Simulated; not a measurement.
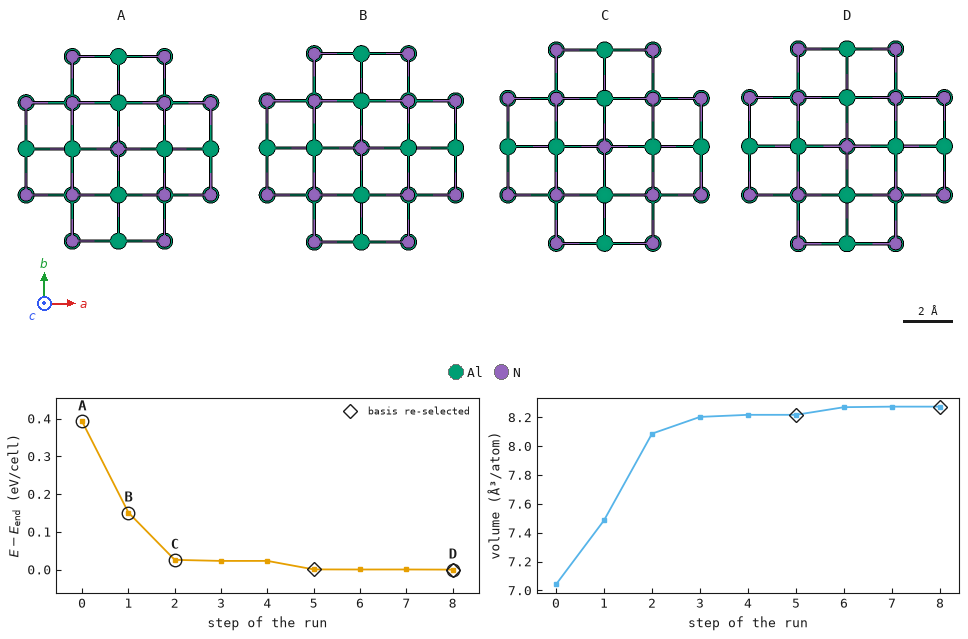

Frames of a relaxation of solid AlN (built on the rocksalt type), marked on the history of the run. Style: ball-and-stick. Shown: the conventional cell (4 times the calculation's cell), along the c axis. Lengths and directions refer to the drawn axes.

Theory: DFT, PBEsol, plane waves, PAW. Set-up: plane-wave cutoff 420 eV; k-point mesh 10 × 10 × 10; occupations fermi dirac; smearing width 0.03 eV; no spin polarisation; cell and atoms relaxed; force threshold 0.01 eV/Å; at most 120 steps.

**Describe the path.**

The atoms keep their places relative to the cell (all moves are under 0.005 Å). The drawn cell changes as follows: a = b = c 3.833 → 4.045 Å (+5.5 %); the volume changes by +17.5 %. Among the contacts that change: Al–N 1.917 → 2.023 Å. The space group stays Fm-3m (No. 225). Over 6 accepted moves (8 points after the start) the energy falls by 0.392 eV per cell of the calculation. All forces vanish by symmetry, so only the cell relaxes. The pressure goes from 58.16 to 0.01 GPa. At 2 points the geometry stayed and the basis and grid were re-selected for the new cell (energy shift of 22.5 meV per cell of the calculation at most each time). The run took 2.1 s on 2 threads of AMD EPYC 7R13 Processor (Zen 3), on a shared host, peak memory 0.42 GiB. Energy changes below include the shifts from bases selected anew. From step 0 to 1: volume +6.3 %, energy −0.241 eV per cell of the calculation. From step 1 to 2: volume +8.0 %, energy −0.125 eV per cell of the calculation. From step 2 to 8: volume +2.3 %, energy −25.9 meV per cell of the calculation.

```json
{"step": "0", "E − E(0), meV/atom": "0.00", "pressure, GPa": "58.16", "volume, Å³/atom": "7.041", "note": ""}
{"step": "1", "E − E(0), meV/atom": "-120.68", "pressure, GPa": "31.48", "volume, Å³/atom": "7.486", "note": ""}
{"step": "2", "E − E(0), meV/atom": "-183.26", "pressure, GPa": "4.72", "volume, Å³/atom": "8.087", "note": ""}
{"step": "3", "E − E(0), meV/atom": "-184.68", "pressure, GPa": "0.51", "volume, Å³/atom": "8.203", "note": ""}
{"step": "4", "E − E(0), meV/atom": "-184.65", "pressure, GPa": "0.01", "volume, Å³/atom": "8.218", "note": ""}
{"step": "5", "E − E(0), meV/atom": "-195.91", "pressure, GPa": "1.84", "volume, Å³/atom": "8.218", "note": "same geometry, new basis"}
{"step": "6", "E − E(0), meV/atom": "-196.03", "pressure, GPa": "0.12", "volume, Å³/atom": "8.271", "note": ""}
{"step": "7", "E − E(0), meV/atom": "-196.02", "pressure, GPa": "0.00", "volume, Å³/atom": "8.274", "note": ""}
{"step": "8", "E − E(0), meV/atom": "-196.20", "pressure, GPa": "0.01", "volume, Å³/atom": "8.274", "note": "same geometry, new basis"}
```
